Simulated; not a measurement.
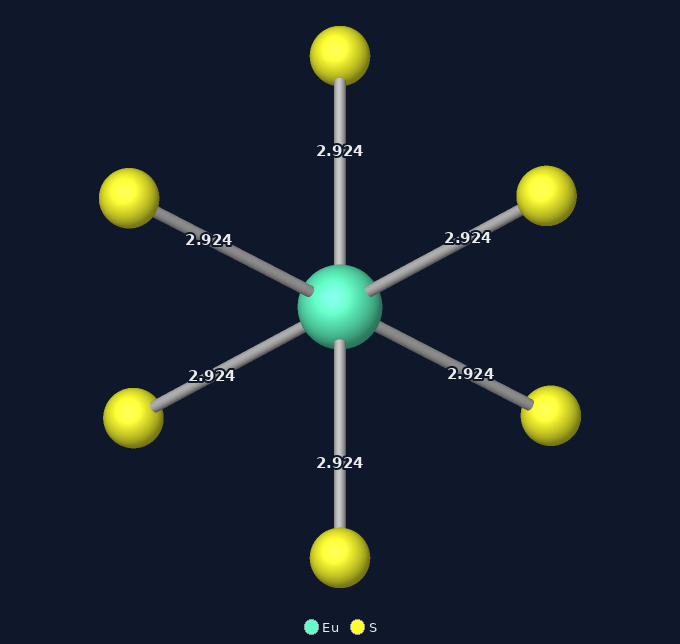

The surroundings of site Eu1 (at 0.000, 0.000, 0.000) in EuS in space group Fm-3m, with bond lengths in Å.

The cell is taken from the end point of a relaxation with the program, DFT, PBE, PAW with the program's default frozen-core files, scalar-relativistic; the starting structure was generated, so it need not be a known form of this composition.

```
Eu S
1.0
     5.84845    0.00000    0.00000
     0.00000    5.84845    0.00000
     0.00000    0.00000    5.84845
Eu S
4 4
Direct
  0.00000 0.00000 0.00000
  0.00000 0.50000 0.50000
  0.50000 0.00000 0.50000
  0.50000 0.50000 0.00000
  0.50000 0.00000 0.00000
  0.50000 0.50000 0.50000
  0.00000 0.00000 0.50000
  0.00000 0.50000 0.00000
```

Bond valence s = exp((R0 − d)/b), R0 fitted to published crystal structures with b = 0.37 Å; R0 in Å: Eu2+–S 2.573.

Calculate the bond-valence sum of Eu1 from the bonds drawn.

Answer. 6 × 0.387 = 2.32 v.u., against a formal valence of 2: overbonded (bonds short for this ion) by 0.32.

And over the whole structure?

Answer.
| site | x, y, z | formal valence | bond-valence sum | difference |
| --- | --- | --- | --- | --- |
| Eu1 | 0.000, 0.000, 0.000 | +2 | 2.32 | 0.32 |
| S1 | 0.500, 0.000, 0.000 | −2 | 2.32 | 0.32 |

These sums include all anions within 5 Å. The global instability index (root mean square of the differences over all atoms) is 0.32 v.u.: above 0.2, which by the usual rule of thumb marks a strained structure, or a parameter that doesn't suit the bond. Cells relaxed with PBE tend to have slightly long bonds, which would lower such sums; a cell held at other lengths needn't follow.

Timing: the run behind this (2 atoms in its input) took 21 s on one thread of Arm Neoverse V2. Command: `dft run input.yaml --threads 1 --pin off --max-ram 3072MiB --backend cpu --events-out ev --progress --plain --runs-dir out`. The host was shared with other jobs. The program was a development build.
